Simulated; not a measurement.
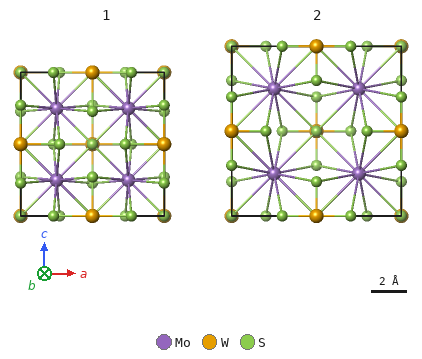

Two geometries of crystalline Mo₂WS₆ (built on the Cs2NiF6-225 type type), drawn at one scale. One is the start of a relaxation, the other its converged end. Style: ball-and-stick. Shown: the conventional cell (4 times the calculation's cell), along the b axis. Lengths and directions refer to the drawn axes.

Theory: DFT, PBEsol, plane waves, PAW. Set-up: plane-wave cutoff 420 eV; k-point mesh 4 × 4 × 4; occupations fermi dirac; smearing width 0.03 eV; no spin polarisation; cell and atoms relaxed; force threshold 0.01 eV/Å; at most 120 steps.

Which geometry has the lower energy?

Structure 1 is the relaxed one. The largest moves relative to the cell, 0.59 Å, are those of S atoms. Mo and W stay in place. The drawn cell changes as follows: a = b = c 9.933 → 8.404 Å (−15.4 %); the volume changes by −39.4 %. Some distances before and after: S–S 4.188 → 2.716 Å, Mo–S 3.544 → 2.977 Å, S–S 2.835 → 3.226 Å, S–W 2.005 → 2.281 Å. The space group stays Fm-3m (No. 225). The energy falls by 2057 meV per atom in 8 accepted moves (9 points after the start). The largest force component goes from 13 to 0.00069 eV/Å. Pressure: 20.20 GPa at the start and −0.01 GPa at the end. The SCF was repeated once at an unchanged geometry on a basis and grid sized afresh for the cell, which shifted the energy by 0.5 meV per atom at most. The run took 110 s on 4 threads of Intel(R) Xeon(R) Processor @ 2.50GHz (Skylake/Cascade Lake) (shared host), peak memory 0.73 GiB.
